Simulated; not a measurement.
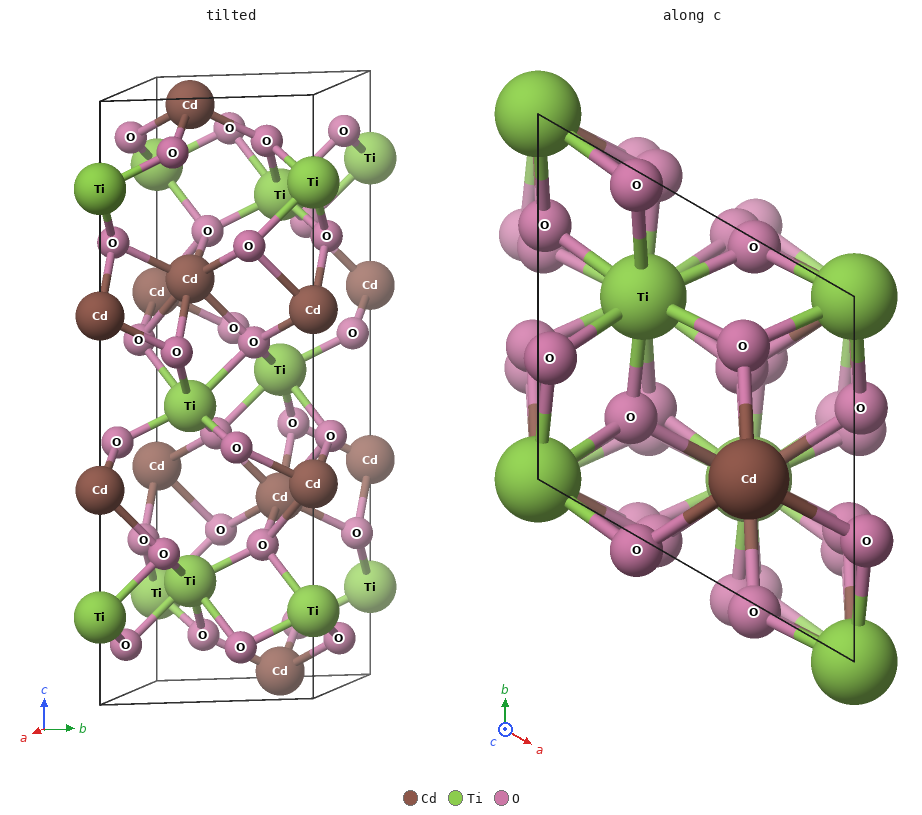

Ball-and-stick drawing of the structure, looking slightly off an axis and along the c axis. The parallelepiped is the conventional unit cell. Cell: a = 5.36 Å, b = 5.36 Å, c = 14.75 Å, α = 90.00°, β = 90.00°, γ = 120.00°.

The geometry is that of a generated cell, made by putting these elements into a known structure type (the compound may or may not exist in this form), without relaxation. It went into a calculation with the program.

**What structure is drawn here?**

Formula: TiCdO3. The atoms follow space group R-3 (No. 148); the Bravais lattice is rhombohedral (trigonal R). It has 30 atoms to the cell (6 Ti, 6 Cd, 18 O). Cd is surrounded by six O in a distorted octahedral arrangement at about 2.2 to 2.3 Å. About every Ti there are six O in a distorted octahedral arrangement at about 2.0 to 2.2 Å. O bonds to two Cd and two Ti (about 2.2 to 2.3 Å to Cd, 2.0 to 2.2 Å to Ti). Some metal-metal contacts may not be counted. The bonds build a three-dimensional framework.

All computed values are from DFT, PAW plane waves, r2SCAN. Settings: an energy cutoff of 500 eV, k-points about 0.27 Å⁻¹ apart, Fermi-Dirac smearing of 0.057 eV, no spin polarisation.

**What does the calculation say: metal or gapped?**

A semiconductor at this level, with a gap of 2.77 eV on the k-mesh.

**Predict the Bader charges.**

Ti +2.29 e; Cd +1.38 e; O -1.22 e.

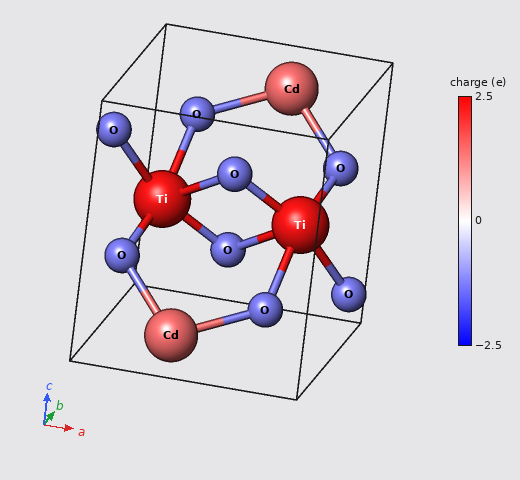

The atoms coloured by those charges. The run's cell of 10 atoms is drawn, so axes and origin can differ from the first picture.

**Does the calculation find this structure at rest?**

No. The largest force is 2.96 eV/Å, on O. The pressure is -9.7 GPa, so the cell would contract.

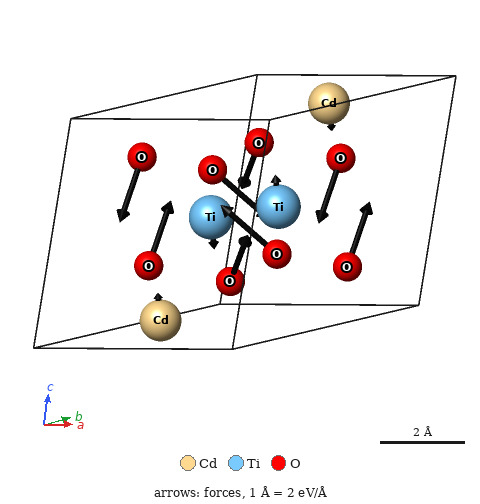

The forces as arrows. The run's cell of 10 atoms is drawn, so axes and origin can differ from the first picture.

Run time: the run behind this (10 atoms in its input) took 1.7 min of wall time on one thread (processor not recorded). The program was a development build.
